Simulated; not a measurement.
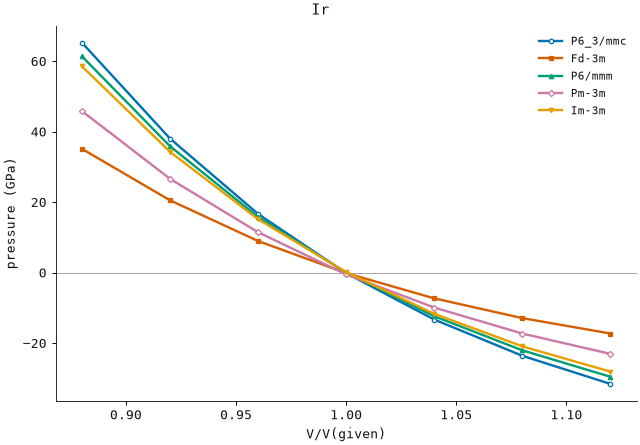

The picture above shows the pressure against V/V(given), with one curve for each structure, for Ir.

How it was computed, with an electronic-structure code: plane-wave DFT, scalar-relativistic PAW made under PBE with cores redone for the functional, no dispersion; the given relaxed cell is scaled uniformly, energy at zero smearing counts from the unscaled cell, pressure at the given Fermi-Dirac smearing is positive in compression. Level: r2SCAN, no spin polarisation.

wave cutoff 500 eV; smearing width 0.1 eV.

Settings that differ: P6_3/mmc: k mesh 15×15×8; Fd-3m: k mesh 11×11×11; P6/mmm: k mesh 10×10×13; Pm-3m: k mesh 14×14×14; Im-3m: k mesh 16×16×16; V(given) differs: P6_3/mmc 14.28 Å³/atom, Fd-3m 21.11 Å³/atom, P6/mmm 14.66 Å³/atom, Pm-3m 16.65 Å³/atom, Im-3m 14.73 Å³/atom.

Give the values behind the plot as a table.

P6_3/mmc:
```
V/V(given)  pressure (GPa)
      0.88           65.27
      0.92           38.05
      0.96           16.66
      1.00           -0.14
      1.04          -13.31
      1.08          -23.59
      1.12          -31.57
```

Fd-3m:
```
V/V(given)  pressure (GPa)
      0.88           35.14
      0.92           20.53
      0.96            8.98
      1.00           -0.13
      1.04           -7.29
      1.08          -12.90
      1.12          -17.27
```

P6/mmm:
```
V/V(given)  pressure (GPa)
      0.88           61.39
      0.92           35.87
      0.96           15.79
      1.00            0.01
      1.04          -12.37
      1.08          -22.04
      1.12          -29.55
```

Pm-3m:
```
V/V(given)  pressure (GPa)
      0.88           45.85
      0.92           26.63
      0.96           11.47
      1.00           -0.49
      1.04           -9.90
      1.08          -17.28
      1.12          -23.04
```

Im-3m:
```
V/V(given)  pressure (GPa)
      0.88           58.56
      0.92           34.29
      0.96           15.17
      1.00            0.13
      1.04          -11.68
      1.08          -20.91
      1.12          -28.08
```

Time and hardware: 35 timed runs behind this (r2SCAN equation of state) took 5.1 to 25 s of wall time each (median 8.8 s), on one thread of Intel Xeon Platinum 8259CL (Skylake/Cascade Lake). Launch command: `dft run input.yaml --threads 1 --pin off --max-ram 3584MiB --backend cpu --events-out ev --progress --plain --runs-dir out`. The hosts were shared, and the program was a development build.
